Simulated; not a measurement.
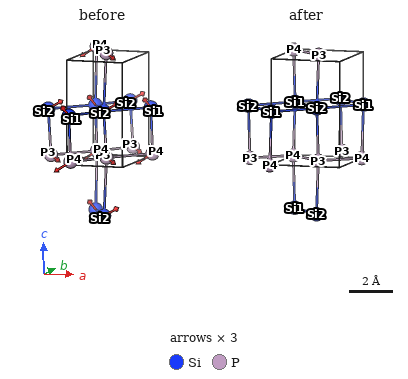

The structure of crystalline SiP (a generated structure, set up in P1) (coarse preliminary run) before (left) and after (right) a relaxation, at one scale. The red arrows give the displacements (the part carried along by the change of the cell is left out), 3 times their true length.

A ball-and-stick model of the cell of the calculation, seen slightly off an axis.

Theory: DFT PBE, scalar-relativistic, plane waves, PAW. Set-up: plane-wave cutoff 420 eV; k-point mesh 8 × 6 × 4; occupations gaussian; smearing width 0.2 eV; no spin polarisation; cell and atoms relaxed; force threshold 0.025 eV/Å; at most 60 steps.

Q: Summarise the run.

A: The largest move relative to the cell is that of Si2, 0.38 Å roughly along [2 −1 1]. Largest moves by element: Si 0.38 Å, P 0.33 Å. The volume changes by +9.2 %, with a 2.700 → 3.323 Å (+23.1 %), b 4.434 → 3.886 Å (−12.4 %), c 4.913 → 4.973 Å (+1.2 %), α 90.6° → 90.0°, β 90.6° → 90.0°, γ 90.6° → 90.0°. Some distances before and after: Si1–Si2 3.118 → 2.483 Å, P3–P3 2.700 → 3.323 Å, Si1–Si1 2.700 → 3.323 Å, Si1–Si2 (another image) 2.110 → 2.632 Å. New near contacts form: Si1–Si2 (3.12 → 2.48 Å). Among the angles between lasting bonds that change: Si2–Si1–Si2 132.7° → 98.8°, P3–P4–P3 65.7° → 95.0°, Si2–Si1–Si2 157.0° → 177.1°. The space group (tolerance 0.01 Å) goes from P1 (No. 1) to Pmma (No. 51). The energy falls by 465 meV per atom in 13 accepted moves (15 points after the start). The largest force component goes from 3.9 to 0.015 eV/Å. The pressure goes from 14.41 to 0.12 GPa. The SCF was repeated twice at an unchanged geometry on a basis and grid sized afresh for the cell, which shifted the energy by 6.4 meV per atom at most. The run took 2.6 min on 1 thread of Arm Neoverse V2, with other jobs on the host, peak memory 0.4 GiB.
